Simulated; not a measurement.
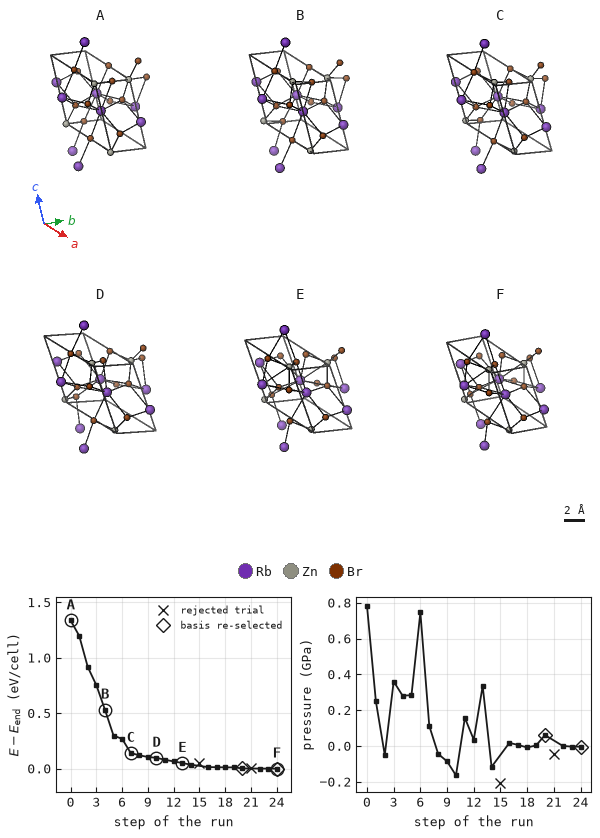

Frames of a relaxation of a crystal of Rb2ZnBr4 (built on the Li2VF4-139 type type), marked on the history of the run. The picture is a ball-and-stick view of the cell of the calculation, reduced to other axes, seen from a free direction. Lengths and directions refer to the drawn axes.

Case: shaken.

All numbers below come from DFT, PBEsol, plane waves, PAW.

Input file:
```yaml
crystal:
  lattice:
    - [-3.1385694394, 3.1538665377, 6.553844206]
    - [3.1629544717, -3.2571006336, 6.6152235158]
    - [3.0587203782, 3.1772515724, -6.6034953644]
  atoms:
    - { symbol: Rb, position: [0.2452708515, 0.7338889825, 0.4923831551] }
    - { symbol: Rb, position: [0.7477293754, 0.2414478271, 0.4837779412] }
    - { symbol: Zn, position: [0.0064529755, 0.0063574319, 0.019006875] }
    - { symbol: Br, position: [0.8308986753, 0.8057497261, -0.0139642509] }
    - { symbol: Br, position: [0.1718550829, 0.1503816774, -0.0151623666] }
    - { symbol: Br, position: [-0.0084956815, 0.4825773594, 0.4714317889] }
    - { symbol: Br, position: [0.5216291436, 0.0025399996, 0.5139625943] }
kpoints:
  mp_grid: { grid: [4, 4, 4] }
hamiltonian:
  xc: pbesol
scf:
  occupations: { method: fermi_dirac, width: 0.05 }
relax:
  f_tol: 0.01
  cell: {}
  max_steps: 120
```

Launched with:
```bash
dft run input.yaml --threads 4 --pin off --max-ram 4608MiB --backend cpu --events-out ev --progress --plain --runs-dir out
```

Q: Describe the path.

A: Br7 moves most relative to the cell: 1.53 Å along [−2 −1 0]. By element the largest moves are Br 1.53 Å, Zn 0.87 Å, Rb 0.64 Å. Cell: a 6.222 → 6.669 Å (+7.2 %), b 6.332 → 7.155 Å (+13.0 %), c 7.878 → 7.173 Å (−9.0 %), α 112.3° → 114.9°, β 112.8° → 112.4°, γ 91.5° → 99.7°. Volume +1.9 %. Among the contacts that change: Rb2–Br7 5.417 → 3.818 Å, Rb1–Br7 5.291 → 3.820 Å, Zn3–Br7 3.124 → 2.416 Å, Zn3–Br6 2.942 → 2.401 Å. New bonds form, among them: Rb1–Br7 (5.29 → 3.82 Å), Rb2–Br7 (5.42 → 3.82 Å). Among the angles between lasting bonds that change: Rb1–Br7–Rb2 175.8° → 100.8°, Br6–Rb1–Br7 179.6° → 121.8°, Br6–Rb2–Br7 178.1° → 121.8°. The space group (tolerance 0.01 Å) goes from P1 (No. 1) to Cm (No. 8). Over 20 accepted moves (24 points after the start) the energy falls by 1.337 eV per cell of the calculation. Largest force component: 0.62 eV/Å at the start, 0.0099 eV/Å at the end. The pressure goes from 0.78 to 0.00 GPa. The line search rejected the trial steps at points 15, 21 of the run, counted from 0. At 2 points the geometry stayed and the basis and grid were re-selected for the new cell (energy shift of 9.0 meV per cell of the calculation at most each time). From step 0 to 4: Zn3 moves most (0.65 Å), volume +4.2 %, energy −0.805 eV per cell of the calculation. From step 4 to 7: Zn3 moves most (0.40 Å), volume +5.9 %, energy −0.391 eV per cell of the calculation. From step 7 to 10: Br7 moves most (0.66 Å), volume −0.7 %, energy −43.9 meV per cell of the calculation. From step 10 to 13: Br6 moves most (0.60 Å), volume −5.5 %, energy −46.8 meV per cell of the calculation. From step 13 to 24: Br6 moves most (0.26 Å), volume −1.6 %, energy −50.6 meV per cell of the calculation.

The PBEsol relaxation behind this (7 atoms in its input) needed 3.7 min on 4 threads of Arm Neoverse V1, with a peak memory of 0.73 GiB. The host was shared, so the time is rough. The program was a development build.
